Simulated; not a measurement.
KCl

Input file:

```
crystal:
  lattice:
    - [5.41337233, 0.0, 0.0]
    - [0.0, 5.41337233, 0.0]
    - [0.0, 0.0, 7.65566457]
  atoms:
    - { symbol: K, position: [0.0, 0.5, 0.0] }
    - { symbol: K, position: [0.5, 0.0, 0.5] }
    - { symbol: Cl, position: [0.5, 0.5, 0.25] }
    - { symbol: Cl, position: [0.5, 0.5, 0.75] }
basis:
  ecutwfc: 420
kpoints:
  mp_grid: { grid: [4, 4, 4] }
hamiltonian:
  xc: pbe
scf:
  occupations: { method: gaussian, width: 0.02 }
output:
  forces: true
  stress: true
  eigenvalues: true
  write_density: true
  write_potential: true
  elf: true
  volumetric_format: npy
relax:
  adjacent_minimum: "off"
  f_tol: 0.01
  max_steps: 80
  cell: { stress_tol: 0.05 }
```

Launched as:

```sh
dft run input.yaml --threads 1 --pin off --max-ram 2048MiB --backend cpu --events-out ev --progress --plain --runs-dir out
```

Below, planes, directions and counts refer to the conventional cell (a = 4.54 Å, b = 4.54 Å, c = 8.27 Å, α = 90.00°, β = 90.00°, γ = 90.00°).

The fields are those of the relaxed geometry.

Space group P4₂/mmc; a structure generated by program, which may or may not match a known phase.

Level of theory: DFT PBE, scalar-relativistic, plane waves, PAW.

Core electrons are frozen (PAW), and the valence fields are smoothed inside the atomic spheres.

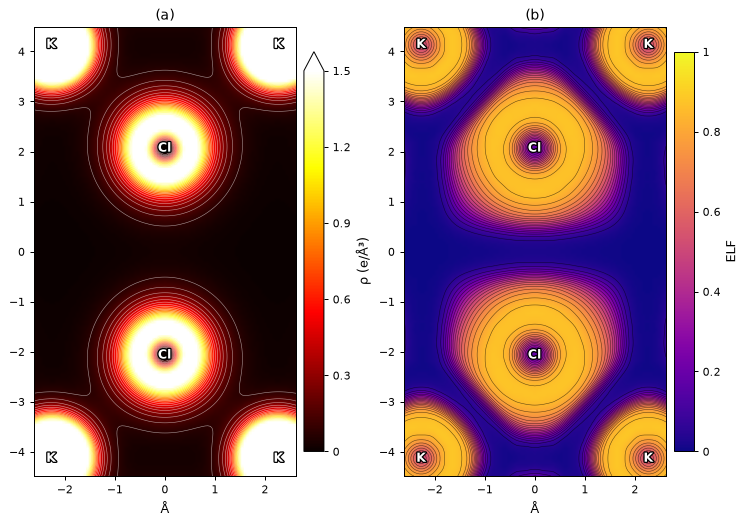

Figure 1. (a) valence charge density (pseudo); (b) ELF on the (100) plane of the conventional cell.

### What do the fields say about this system?

The section cuts through K and Cl sites. K–Cl (3.07 Å): ρ is about 0.11 e/Å³ halfway; the ELF peaks at about 0.90 in the valence shell of Cl, 0.8 Å from its nucleus, and drops to about 0.05 between the two atoms; an ionic contact with no shared pair. The density dies away to nearly zero in the voids. The features right at K lie inside the PAW spheres, where the map follows smoothed inner orbitals and isn't to be read closely.

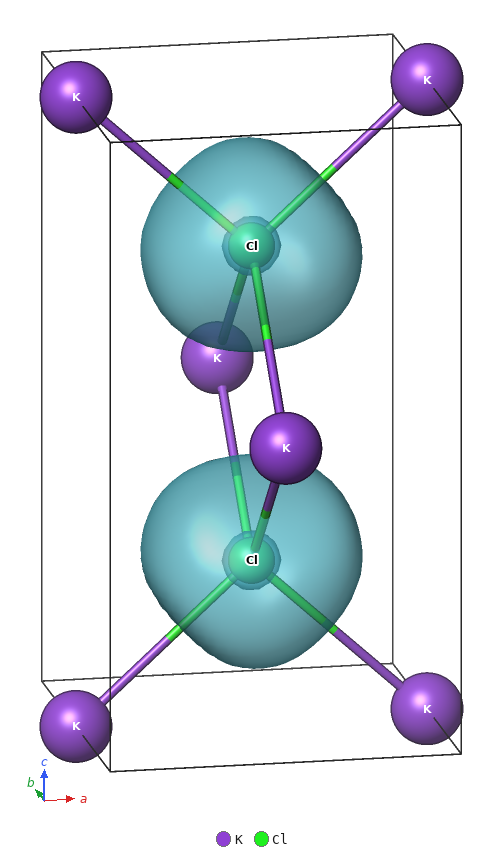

Figure 2. Isosurface of the electron localisation function at 0.65 (cyan), seen slightly off an axis. Core shells and regions of very low density are left out. Sticks mark near contacts.

### Where are the electrons localised?

The ELF exceeds this value in two regions wrapped around Cl (the valence shell of each), counted in one cell of 4 atoms. Any copies at cell faces, edges or corners count once.

### Does the calculation give a band gap?

It is gapped, with a Kohn–Sham gap of 4.0 eV at the computed k-points, an upper bound to the gap of this method.

Run time: the PBE cell relaxation behind this (4 atoms in its input) needed 32 s (wall time) on one thread of Arm Neoverse V2, with a peak memory of 0.43 GiB. The host was shared, so the time is rough. The program was a development build.
